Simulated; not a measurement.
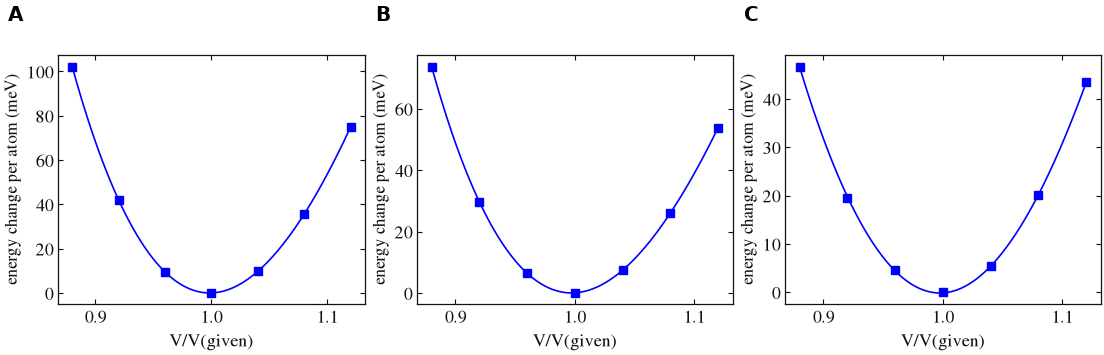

Each panel shows the energy change per atom against V/V(given) for one of these solids: Hf, Fd-3m (No. 227), 35.1 Å³/atom; P, P6/mmm (No. 191), 14.4 Å³/atom; Ti, P6_3/mmc (No. 194), 17.5 Å³/atom.

Method: plane-wave DFT, scalar-relativistic PAW made under PBE with cores redone for the functional, no dispersion; the given relaxed cell is scaled uniformly, energy at zero smearing counts from the unscaled cell, pressure at the given Fermi-Dirac smearing is positive in compression. Level: PBE, no spin polarisation.

Q: Match the panels to the solids.

A: A is Ti (energy change per atom from 0 meV to 102 meV, V0 17.47 Å³/atom, B0 110 GPa); B is P (energy change per atom from 0.00 meV to 73.74 meV, V0 14.36 Å³/atom, B0 96.6 GPa); C is Hf (energy change per atom from 0.00 meV to 46.69 meV, V0 35.06 Å³/atom, B0 28.8 GPa).

Time and hardware: 21 timed runs behind this (PBE equation of state; inputs of 2 to 4 atoms) took 4.4 to 13 s of wall time each (median 6.9 s), on one thread of Intel Xeon Platinum 8259CL (Skylake/Cascade Lake). The hosts were shared, and the program was a development build.
